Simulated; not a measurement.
# Nudged elastic band, with input and output: AgB₉N₉ (part 3 of 3)

AgB₉N₉ (slab, 19 atoms in the cell); DFT PBE-D3(BJ), scalar-relativistic, plane waves, PAW, spin-polarised; cutoff 420 eV, 2×2×1 k-mesh, Fermi–Dirac smearing of 0.02 eV, collinear spins. It belongs to a series of runs on one base structure; here: band between the two ends.

Geometry of the input (Å; fractional positions):
```
7.5300  0.0000  0.0000
-3.7650  6.5212  0.0000
0.0000  0.0000  13.0000
B  0.0006  0.0015  0.0744
N  0.2226  0.1124  0.0745
B  0.0004  0.3346  0.0750
N  0.2226  0.4457  0.0748
B  0.0005  0.6678  0.0745
N  0.2226  0.7790  0.0745
B  0.3337  0.0013  0.0746
N  0.5559  0.1124  0.0745
B  0.3335  0.3345  0.0746
N  0.5558  0.4454  0.0742
B  0.3334  0.6678  0.0744
N  0.5558  0.7792  0.0739
B  0.6671  0.0016  0.0744
N  0.8893  0.1124  0.0747
B  0.6671  0.3345  0.0746
N  0.8893  0.4457  0.0749
B  0.6670  0.6679  0.0751
N  0.8896  0.7792  0.0740
Ag 0.6694  0.6932  0.2991
```

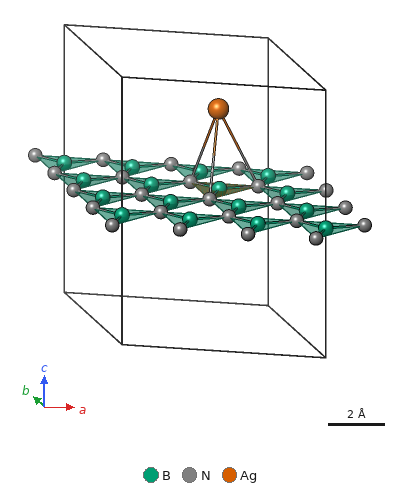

Fig. 1: The input geometry (polyhedral view of the cell of the calculation, with the vacuum cut short, seen slightly off an axis; polyhedra are completed across the faces of the cell). An atom can appear more than once, as a periodic image.

### Output, continued
```
  k-point 3 ↓: bands = ["-91.5381", "-55.0545", "-55.0527", "-55.0488", "-19.8140", "-19.7980", "-18.8300", "-18.8245", "-17.3728", "-17.3586", "-17.3537", "-17.3479", "-17.2650", "-11.5672", "-10.7558", "-10.7500", "-10.7382", "-10.7358", "-8.2172", "-8.2143", "-8.0134", "-8.0065", "-7.9979", "-7.9960", "-7.2782", "-7.2014", "-6.8331", "-6.6189", "-6.6184", "-6.0236", "-6.0113", "-5.9180", "-5.8889", "-4.9379", "-4.9291", "-4.1042", "-3.9739", "-3.9413", "-3.9064", "-3.8792", "-3.7210", "-3.6873", "-3.6626", "-3.6389", "-3.4978", "-0.3935", "2.0552", "2.3663", "2.6358", "2.7505", "2.7671", "2.7840", "3.2273", "3.4032", "3.6106", "3.7634", "4.3231", "4.6302", "4.8927", "4.9175", "5.5505", "5.9642", "6.2734", "6.3136", "6.3469"]
this run last wrote the band of iteration 23 to [file]
--- NEB band (7 images, 23 band iterations, 1074 SCF iterations) ---
  forward barrier  = 0.007519 eV
  backward barrier = 0.007519 eV
  lagrangian_above_aufbau_ev (what the smearing adds, to first order; not taken off the barriers): saddle image -0.000000 eV, end points -0.000000 and -0.000000 eV
  climbing image's point = of a kind that is not told: the force calls were inconclusive, a negative curvature could not be distinguished from the path's own, the only one lies far off the path, or fixed occupations may fill a level only in part (lowest curvatures found: -0.03 and 0.00 eV/Å²)
  energies are F+E_penalty+E_count in eV, relative to image 0
  image     s (Å)  Δ vs image 0  max|band force component| (eV/Å)     M (μB)  M_abs (μB)
      0    0.0000      0.000000                                 —    +1.0000      1.0577
      1    0.4154      0.002434                          1.452e-2    +1.0000      1.0576
      2    0.8303      0.006337                          2.355e-2    +1.0000      1.0573
  *   3    1.2446      0.007519                          2.739e-2    +1.0000      1.0573
      4    1.6598      0.004710                          2.428e-2    +1.0000      1.0575
      5    2.0750      0.000827                          2.594e-2    +1.0000      1.0578
      6    2.4901      0.000000                                 —    +1.0000      1.0577
  climbing-image geometry (image 3):
  cell:  # Å, volume = 638.3574 Å³
    - [7.53, 0.0, 0.0]
    - [-3.765, 6.521171, 0.0]
    - [0.0, 0.0, 13.0]
  atoms:
    - { symbol: B, position: [-0.00013647923495871904, 0.002548409322908251, 0.07438768943689303] }
    - { symbol: N, position: [0.2218611120318015, 0.11328031747381938, 0.07430032049631663] }
    - { symbol: B, position: [-0.00036802956782339136, 0.3355583637209907, 0.07430531798670999] }
    - { symbol: N, position: [0.22177812998749288, 0.44656396299660395, 0.0744423674209005] }
    - { symbol: B, position: [-0.0002066271416180654, 0.6685205313483396, 0.07412227133001044] }
    - { symbol: N, position: [0.22178704289565387, 0.7798763689593955, 0.07431123383127466] }
    - { symbol: B, position: [0.33293856423093726, 0.002115653970251175, 0.07438064968110837] }
    - { symbol: N, position: [0.5551197489658659, 0.1132066536800004, 0.07434725195364636] }
    - { symbol: B, position: [0.3328728884745298, 0.33547432109077846, 0.07447200501873179] }
    - { symbol: N, position: [0.5550593966628841, 0.4464873174970452, 0.07427364168192224] }
    - { symbol: B, position: [0.33279877657240714, 0.6687144165347162, 0.07438801204712707] }
    - { symbol: N, position: [0.5550348949791548, 0.7798731489101333, 0.0740267942464693] }
    - { symbol: B, position: [0.6661550698529213, 0.002151884318034954, 0.0742440538462977] }
    - { symbol: N, position: [0.8884499479930855, 0.11331973808496089, 0.07398311669408242] }
    - { symbol: B, position: [0.6662194292713279, 0.33540061699945456, 0.074397401737695] }
    - { symbol: N, position: [0.8884626245069497, 0.4465451108480918, 0.07426945187167468] }
    - { symbol: B, position: [0.665755700224236, 0.6684492498258292, 0.07416080799631142] }
    - { symbol: N, position: [0.8884812051303406, 0.7797826394338275, 0.07372717213753364] }
    - { symbol: Ag, position: [0.8507297341648115, 0.8449344099848193, 0.30423004058529474] }
```

### The last band as extended XYZ (Å, eV, eV/Å)
```
19
Lattice="7.5300 0.0000 0.0000 -3.7650 6.5212 0.0000 0.0000 0.0000 13.0000" Properties=species:S:1:pos:R:3:forces:R:3 image=0 energy=-12471.55575
B    -0.0016    0.0099    0.9678    0.0009   0.0013  -0.0002
N     1.2530    0.7329    0.9690    0.0014  -0.0005   0.0009
B    -1.2570    2.1821    0.9750    0.0004  -0.0002   0.0005
N    -0.0020    2.9066    0.9727   -0.0008   0.0001  -0.0011
B    -2.5104    4.3551    0.9686    0.0007   0.0009  -0.0004
N    -1.2570    5.0803    0.9684   -0.0004   0.0007   0.0006
B     2.5080    0.0083    0.9695    0.0003  -0.0003  -0.0014
N     3.7630    0.7330    0.9687   -0.0013  -0.0001   0.0007
B     1.2521    2.1812    0.9694   -0.0010  -0.0010  -0.0002
N     2.5081    2.9048    0.9641   -0.0004   0.0000   0.0003
B    -0.0039    4.3550    0.9677   -0.0011   0.0015  -0.0005
N     1.2511    5.0813    0.9604   -0.0003   0.0009   0.0005
B     5.0176    0.0103    0.9671   -0.0016   0.0006  -0.0004
N     6.2730    0.7329    0.9714   -0.0001   0.0004  -0.0010
B     3.7640    2.1812    0.9696    0.0004  -0.0006  -0.0003
N     5.0180    2.9066    0.9733    0.0010  -0.0002  -0.0008
B     2.5083    4.3553    0.9769    0.0007  -0.0009  -0.0020
N     3.7648    5.0812    0.9618   -0.0001   0.0011   0.0005
Ag    2.4305    4.5202    3.8883    0.0015  -0.0037   0.0042
19
Lattice="7.5300 0.0000 0.0000 -3.7650 6.5212 0.0000 0.0000 0.0000 13.0000" Properties=species:S:1:pos:R:3:forces:R:3 image=1 energy=-12471.55332
B    -0.0065    0.0144    0.9638   -0.0007  -0.0005   0.0113
N     1.2480    0.7366    0.9669    0.0005   0.0005  -0.0012
B    -1.2621    2.1858    0.9719    0.0010   0.0002  -0.0040
N    -0.0072    2.9101    0.9711    0.0009   0.0007   0.0014
B    -2.5148    4.3582    0.9654    0.0002  -0.0006   0.0021
N    -1.2620    5.0838    0.9665    0.0005   0.0008  -0.0005
B     2.5030    0.0119    0.9684   -0.0003   0.0004  -0.0042
N     3.7579    0.7364    0.9679   -0.0015   0.0007   0.0023
B     1.2472    2.1852    0.9695   -0.0001   0.0009   0.0012
N     2.5028    2.9088    0.9668    0.0004   0.0011   0.0034
B    -0.0085    4.3585    0.9670    0.0005  -0.0006   0.0085
N     1.2463    5.0843    0.9619    0.0002   0.0015   0.0024
B     5.0124    0.0131    0.9662   -0.0008   0.0012  -0.0020
N     6.2679    0.7365    0.9671   -0.0003  -0.0004  -0.0001
B     3.7584    2.1850    0.9688    0.0001   0.0006   0.0071
N     5.0129    2.9101    0.9700    0.0004   0.0002   0.0012
B     2.5019    4.3580    0.9759    0.0008   0.0015  -0.0144
N     3.7596    5.0846    0.9593    0.0010   0.0004  -0.0013
Ag    2.7319    4.8192    3.9157   -0.0027  -0.0088  -0.0131
19
Lattice="7.5300 0.0000 0.0000 -3.7650 6.5212 0.0000 0.0000 0.0000 13.0000" Properties=species:S:1:pos:R:3:forces:R:3 image=2 energy=-12471.54941
B    -0.0094    0.0165    0.9634   -0.0037  -0.0005   0.0097
N     1.2451    0.7383    0.9658    0.0037  -0.0011   0.0002
B    -1.2650    2.1876    0.9683    0.0028   0.0007   0.0006
N    -0.0102    2.9117    0.9687    0.0028   0.0004   0.0035
B    -2.5174    4.3595    0.9640    0.0005  -0.0022   0.0009
N    -1.2650    5.0854    0.9656    0.0000   0.0043   0.0007
B     2.5001    0.0135    0.9674   -0.0016  -0.0012  -0.0001
N     3.7550    0.7380    0.9670   -0.0044   0.0011   0.0059
B     1.2445    2.1872    0.9687   -0.0038   0.0031  -0.0014
N     2.4997    2.9110    0.9667    0.0020  -0.0006   0.0022
B    -0.0109    4.3603    0.9663    0.0012  -0.0041   0.0079
N     1.2438    5.0856    0.9617    0.0009   0.0033   0.0015
B     5.0093    0.0141    0.9655    0.0018   0.0006  -0.0076
N     6.2648    0.7384    0.9636   -0.0015  -0.0033   0.0008
B     3.7551    2.1868    0.9678    0.0014   0.0032   0.0064
N     5.0100    2.9117    0.9672   -0.0031   0.0001   0.0018
B     2.4980    4.3590    0.9697    0.0000   0.0029  -0.0033
N     3.7561    5.0856    0.9585    0.0018   0.0002  -0.0058
Ag    2.9949    5.1525    3.9443   -0.0007  -0.0070  -0.0237
19
Lattice="7.5300 0.0000 0.0000 -3.7650 6.5212 0.0000 0.0000 0.0000 13.0000" Properties=species:S:1:pos:R:3:forces:R:3 image=3 energy=-12471.54823
B    -0.0106    0.0166    0.9670   -0.0030  -0.0010  -0.0035
N     1.2441    0.7387    0.9659    0.0025  -0.0012   0.0029
B    -1.2661    2.1882    0.9660    0.0043   0.0011   0.0091
N    -0.0113    2.9121    0.9678    0.0015  -0.0022   0.0040
B    -2.5185    4.3595    0.9636    0.0023   0.0004   0.0006
N    -1.2662    5.0857    0.9660   -0.0014   0.0029   0.0018
B     2.4991    0.0138    0.9669   -0.0022  -0.0031   0.0076
N     3.7538    0.7382    0.9665   -0.0036   0.0035   0.0068
B     1.2435    2.1877    0.9681   -0.0049   0.0022  -0.0020
N     2.4986    2.9116    0.9656    0.0032  -0.0022  -0.0002
B    -0.0117    4.3608    0.9670    0.0008  -0.0033   0.0008
N     1.2432    5.0857    0.9623    0.0023   0.0034   0.0002
B     5.0080    0.0140    0.9652    0.0009  -0.0014  -0.0092
N     6.2634    0.7390    0.9618   -0.0025  -0.0028   0.0023
B     3.7538    2.1872    0.9672    0.0003   0.0023  -0.0001
N     5.0089    2.9120    0.9655   -0.0042  -0.0019   0.0011
B     2.4964    4.3591    0.9641   -0.0012   0.0041   0.0120
N     3.7544    5.0851    0.9585    0.0011  -0.0012  -0.0068
Ag    3.2248    5.5100    3.9550    0.0038   0.0004  -0.0274
19
Lattice="7.5300 0.0000 0.0000 -3.7650 6.5212 0.0000 0.0000 0.0000 13.0000" Properties=species:S:1:pos:R:3:forces:R:3 image=4 energy=-12471.55104
B    -0.0098    0.0149    0.9737   -0.0016  -0.0012  -0.0204
N     1.2454    0.7380    0.9664    0.0003  -0.0010   0.0057
B    -1.2654    2.1877    0.9657    0.0041   0.0006   0.0144
N    -0.0104    2.9113    0.9690    0.0002  -0.0035   0.0027
B    -2.5181    4.3586    0.9641    0.0031   0.0022   0.0025
N    -1.2654    5.0848    0.9677   -0.0018   0.0007   0.0020
B     2.5001    0.0128    0.9673   -0.0018  -0.0033   0.0123
N     3.7546    0.7373    0.9667   -0.0022   0.0044   0.0045
B     1.2445    2.1871    0.9684   -0.0041   0.0006   0.0009
N     2.4995    2.9108    0.9655    0.0028  -0.0023  -0.0020
B    -0.0107    4.3601    0.9696    0.0006  -0.0017  -0.0063
N     1.2444    5.0848    0.9649    0.0027   0.0021  -0.0006
B     5.0086    0.0128    0.9655   -0.0005  -0.0021  -0.0046
N     6.2638    0.7384    0.9619   -0.0024  -0.0016   0.0041
B     3.7547    2.1864    0.9674   -0.0006   0.0006  -0.0066
N     5.0097    2.9111    0.9653   -0.0036  -0.0026  -0.0004
B     2.4974    4.3582    0.9623   -0.0016   0.0037   0.0196
N     3.7549    5.0834    0.9590    0.0005  -0.0021  -0.0031
Ag    3.4188    5.8890    3.9397    0.0061   0.0066  -0.0246
19
Lattice="7.5300 0.0000 0.0000 -3.7650 6.5212 0.0000 0.0000 0.0000 13.0000" Properties=species:S:1:pos:R:3:forces:R:3 image=5 energy=-12471.55492
B    -0.0069    0.0118    0.9786   -0.0008  -0.0013  -0.0259
N     1.2489    0.7365    0.9654   -0.0007  -0.0009   0.0055
B    -1.2626    2.1864    0.9666    0.0005   0.0000   0.0114
N    -0.0075    2.9094    0.9711   -0.0001  -0.0010   0.0005
B    -2.5158    4.3571    0.9659    0.0008   0.0002   0.0039
N    -1.2625    5.0830    0.9703    0.0003  -0.0006   0.0011
B     2.5035    0.0107    0.9679   -0.0002  -0.0005   0.0097
N     3.7575    0.7355    0.9674   -0.0012   0.0011   0.0008
B     1.2476    2.1858    0.9686   -0.0005  -0.0002   0.0036
N     2.5025    2.9091    0.9669   -0.0004  -0.0005  -0.0024
B    -0.0076    4.3584    0.9728    0.0004  -0.0010  -0.0075
N     1.2475    5.0830    0.9686    0.0003   0.0004  -0.0009
B     5.0111    0.0106    0.9664   -0.0012   0.0003   0.0011
N     6.2661    0.7367    0.9622   -0.0011  -0.0009   0.0043
B     3.7576    2.1846    0.9683   -0.0005   0.0002  -0.0076
N     5.0126    2.9093    0.9665   -0.0003  -0.0006  -0.0014
B     2.5009    4.3569    0.9644    0.0002   0.0006   0.0151
N     3.7576    5.0810    0.9604    0.0003  -0.0004   0.0015
Ag    3.5752    6.2840    3.9119    0.0043   0.0049  -0.0129
19
Lattice="7.5300 0.0000 0.0000 -3.7650 6.5212 0.0000 0.0000 0.0000 13.0000" Properties=species:S:1:pos:R:3:forces:R:3 image=6 energy=-12471.55575
B    -0.0017    0.0078    0.9769    0.0007  -0.0009  -0.0020
N     1.2548    0.7338    0.9618   -0.0001   0.0011   0.0005
B    -1.2574    2.1841    0.9671   -0.0016   0.0006  -0.0004
N    -0.0020    2.9066    0.9714   -0.0001   0.0004  -0.0010
B    -2.5110    4.3550    0.9696    0.0004  -0.0006  -0.0003
N    -1.2570    5.0803    0.9733    0.0010  -0.0002  -0.0008
B     2.5096    0.0076    0.9686    0.0007   0.0009  -0.0004
N     3.7630    0.7328    0.9684   -0.0004   0.0007   0.0006
B     1.2534    2.1837    0.9678    0.0009   0.0013  -0.0002
N     2.5080    2.9067    0.9690    0.0014  -0.0005   0.0009
B    -0.0020    4.3558    0.9750    0.0004  -0.0002   0.0005
N     1.2530    5.0803    0.9727   -0.0008   0.0001  -0.0011
B     5.0161    0.0075    0.9677   -0.0011   0.0015  -0.0005
N     6.2711    0.7339    0.9604   -0.0003   0.0009   0.0005
B     3.7630    2.1821    0.9695    0.0003  -0.0003  -0.0014
N     5.0180    2.9067    0.9687   -0.0013  -0.0001   0.0007
B     2.5071    4.3549    0.9694   -0.0010  -0.0010  -0.0002
N     3.7631    5.0785    0.9641   -0.0004   0.0000   0.0003
Ag    3.6855    6.6939    3.8883    0.0015  -0.0037   0.0042
```

### Results in brief

- outcome: converged
- highest image above the start: 0.008 eV
- highest image above the end: 0.008 eV
- electrons treated: 91
- hardware: 2 threads of AMD EPYC (Zen 3), 24 GiB of memory available, shared host
- wall time: 24 min (CPU time 42 min)
- peak memory: 2.5 GiB
